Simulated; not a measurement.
## Ge: 5 runs along one coordinate

System: Ge (C2/c, 2 atoms in the cell).
Method: DFT, LDA (PW92), plane waves (420 eV) with PAW, scalar-relativistic, no spin polarisation.

The 5 runs differ only in the geometry, by an even scaling of the cell at fixed fractional positions.

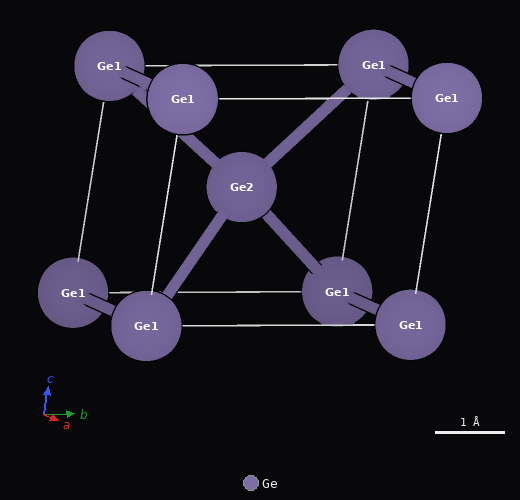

Figure 1. The structure of run 3 (ball-and-stick view of the reduced cell, seen slightly off an axis; atoms are numbered from 1 in the order of the input).

**Input of run 3**
```yaml
crystal:
  lattice:
    - [-2.5289067036, 2.5323235407, 1.3907370974]
    - [2.5323235407, -2.5289067036, 1.3907370974]
    - [2.5432521454, 2.5432521454, -1.3844791541]
  atoms:
    - { symbol: Ge, position: [0.9998962798, 0.0001037202, 1.0] }
    - { symbol: Ge, position: [0.7501037202, 0.2498962798, 0.5] }
hamiltonian:
  xc: lda
  pseudopotentials:
    kind: paw
    paw:
      Ge: "pseudopotentials/Ge.paw"
basis:
  ecutwfc: 420
  fft_grid_basis: typed
kpoints:
  mp_grid: { grid: [14, 14, 10], shift: [0, 0, 0] }
magnetization:
  spin_polarized: false
scf:
  occupations: { method: fermi_dirac, width: 0.1 }
  lower_state_search: "off"
output:
  stress: true
```

Run 4 differs from it as follows:
```diff
-    - [-2.5289067036, 2.5323235407, 1.3907370974]
-    - [2.5323235407, -2.5289067036, 1.3907370974]
-    - [2.5432521454, 2.5432521454, -1.3844791541]
+    - [-2.5621856082, 2.5656474087, 1.4090383685]
+    - [2.5656474087, -2.5621856082, 1.4090383685]
+    - [2.5767198274, 2.5767198274, -1.4026980744]
```

**Results, with one run withheld**

```tsv
run	volume per atom (Å³)	free energy per atom, from the lowest run given (meV)	pressure (GPa)
1	15.764	84.92	14.27
2	17.197	8.04	3.73
3	17.914	0.00	0.01
4	18.630	?	?
5	20.063	53.92	−7.23
```

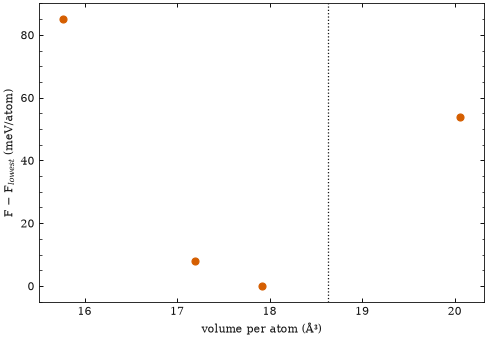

Figure 2. Free energy per atom of the runs given; the dotted line marks run 4.

What should run 4 give?

A quadratic polynomial in V^(−2/3) (the Birch–Murnaghan form), fitted to the 4 runs given, misses them by at most 0.28 meV per atom. With x = V^(−2/3) − 0.14766 Å⁻², it reads F = 1.2172 + 1715.6 x + 4.9336e+05 x² (meV per atom). At run 4 it gives 6.21 meV per atom, and the run itself gives 6.87. The slope of the fit gives a pressure −dF/dV of −2.92 GPa there, and the run prints −2.97 GPa. The fit has its minimum at 17.940 Å³ per atom, where V d²F/dV² gives 83.4 GPa. Cell shape and fractional positions are held, so this is the stiffness under even scaling; the relaxed bulk modulus wasn't computed.

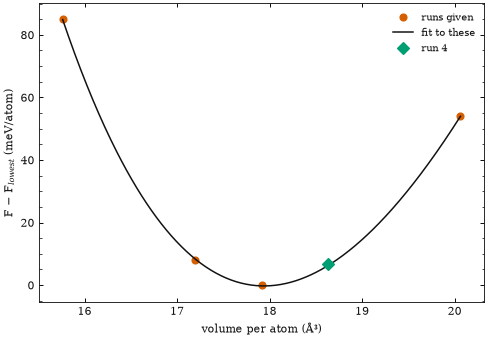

Figure 3. The fit and the withheld run.

**Output, shortened to warnings, some set-up lines, iterations and results (run 4)**
```
Warning: [file] the record states the generating functional pbe (its physics header spells it `PBE`), which answers neither for hamiltonian.xc's functional nor for the lda family's — results may be inconsistent (PPs are generated against a specific XC)
Basis set: ecut = 420 eV, 745 PW (Γ)
Symmetry: 4 space group operations
k-points: 534 of 1960
Initial density: superposition of atomic densities (neutral atoms: chi_scale 0, normalization atom), corrected by the library's trained network
[...]
SCF iter   1: F=—  HF=-8431.076532 eV  |F-HF|=—  |Δ(HF+E_count)|=         —  Δρ=5.36e-3  dr2=4.68e-3  ethr=1.77e-3  ⟨swp⟩=5.1  Hψ=39406  notcnv=0
SCF iter   2: F=—  HF=-8431.074297 eV  |F-HF|=—  |Δ(HF+E_count)|=   2.24e-3  Δρ=2.94e-3  dr2=2.00e-3  ethr=1.67e-5  ⟨swp⟩=2.9  Hψ=21233  notcnv=0
SCF iter   3: F=—  HF=-8431.073745 eV  |F-HF|=—  |Δ(HF+E_count)|=   5.52e-4  Δρ=9.58e-4  dr2=2.57e-4  ethr=7.15e-6  ⟨swp⟩=1.0  Hψ=9613  notcnv=0
SCF iter   4: F=—  HF=-8431.073629 eV  |F-HF|=—  |Δ(HF+E_count)|=   1.16e-4  Δρ=2.30e-4  dr2=1.24e-5  ethr=9.16e-7  ⟨swp⟩=2.9  Hψ=17546  notcnv=0
SCF iter   5: F=—  HF=-8431.073625 eV  |F-HF|=—  |Δ(HF+E_count)|=   4.61e-6  Δρ=5.05e-5  dr2=4.58e-7  ethr=4.41e-8  ⟨swp⟩=2.0  Hψ=17100  notcnv=0
SCF iter   6: F=-8431.073624 eV  HF=-8431.073624 eV  |F-HF|=6.04e-8  |Δ(HF+E_count)|=   1.50e-7  Δρ=1.26e-5  dr2=4.14e-8  ethr=3.57e-10  ⟨swp⟩=4.0  Hψ=34375  notcnv=0
SCF 1 converged in 6 iterations: F = -8431.073624 eV  dr2 = 4.14e-8
SCF converged after 6 iterations
Free energy (F): -8431.073624 eV
Harris-Foulkes:  -8431.073624 eV  (|F-HF|=6.04e-8)
Internal energy: -8431.045988 eV  (E = F + TS)
E sigma→0 (E₀):  -8431.059806 eV
Entropy (-TS):   -0.027636 eV (-13.818 meV/atom)
Fermi energy:    10.731120 eV
--- Per-component energies (eV) ---
  E_band       = -235.042593
  E_kinetic    = 223.024534
  E_local      = -4308.788492  (includes V_loc(G=0)·N_el)
  E_nonlocal   = 838.713147
  E_hartree    = 1884.211123
  E_xc         = -151.013353
  E_vxc        = -130.909451  (∫ρ·V_xc dr)
  E_paw        = -3878.013019  (= ΣΔE_a)
  E_vpaw       = -625.495701  (= ΣTr[D̂ρ^β])
  E_aug_tail   = 0.000532  (compensation charges beyond the density's cutoff)
  E_ewald      = -3042.997113
  E_core_change = 3.816652  (= ΣΔE_core)
  E_smearing   = -0.027636  (= −TS)
  E_closure    = -0.000000  (closes the sum)
  Σ components = -8431.073624   (vs F -8431.073624, Δ=0.00e0)
--- Stress (GPa, compression-positive) ---
       -3.210098      -0.386199      -0.019953
       -0.386199      -3.210098      -0.019953
       -0.019953      -0.019953      -2.477949
  P = ⅓ Tr σ = -2.9660 GPa (-29.660 kbar)
```

The program warns: the PAW datasets were made with another functional.

Cost: 5 timed runs behind this (inputs of 2 atoms) needed 7.2 to 9.1 s of wall time each (median 8.1 s), on 2 threads (processor not recorded). The program was a development build.
